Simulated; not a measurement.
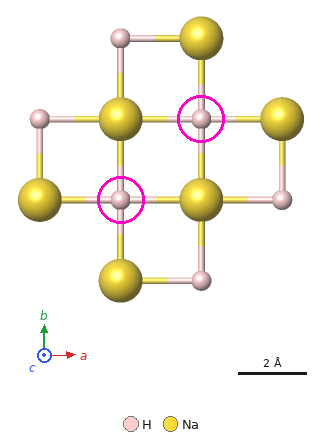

Perfect NaH. The picture is a ball-and-stick view of the atoms within 4.6 Å of one point, in a slice 4.2 Å thick across the line of sight, seen along the c axis.

The calculation used an electronic-structure code, DFT, PBEsol, PAW, plane waves. (plane-wave cutoff 420 eV; k-point mesh 1 × 1 × 1; mesh shifted by (0.25, 0.25, 0.25); no spin polarisation) Fermi-Dirac smearing of 0.01 eV. A uniform background neutralises the charged cell. The axes drawn are those of the host's conventional cell.

A hydrogen atom is replaced by antimony and a hydrogen atom is taken out (a vacancy), the two sites 3.4 Å apart at the ringed places, in charge state +1. The supercell has 64 sites, and the atoms are relaxed at the host's cell.

Q: Predict the relaxed surroundings of the defect.

A: In the host the H atom has 6 Na at 2.40 Å; the Sb atom ends with 1 H at 1.78 Å. Around the empty H site the host had 6 Na at 2.40 Å; after relaxation the nearest atoms are 1 Sb at 1.88 Å. Of the host's atoms, a sodium atom moves furthest from its site, by 1.67 Å. The Sb atom itself moves 1.90 Å from where it was put.

The relaxed defect, seen from the same direction:

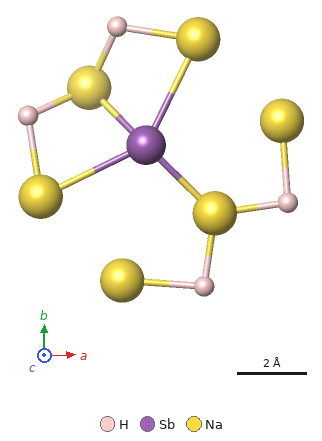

Limits of the set-up: the cell is charged, on a uniform background, and energies carry no finite-size correction.

Time and hardware: the PBEsol relaxation behind this (63 atoms in its input) took 20 s of wall time on one NVIDIA GB300 GPU, with 8 threads of Arm Neoverse V2. The command was `dft run in.yaml --threads 8 --pin off --max-ram 118750MiB --runs-dir r --events-out ev --progress --plain --backend cuda --devices 0,`. The machine was shared with other jobs. The program was a development build.
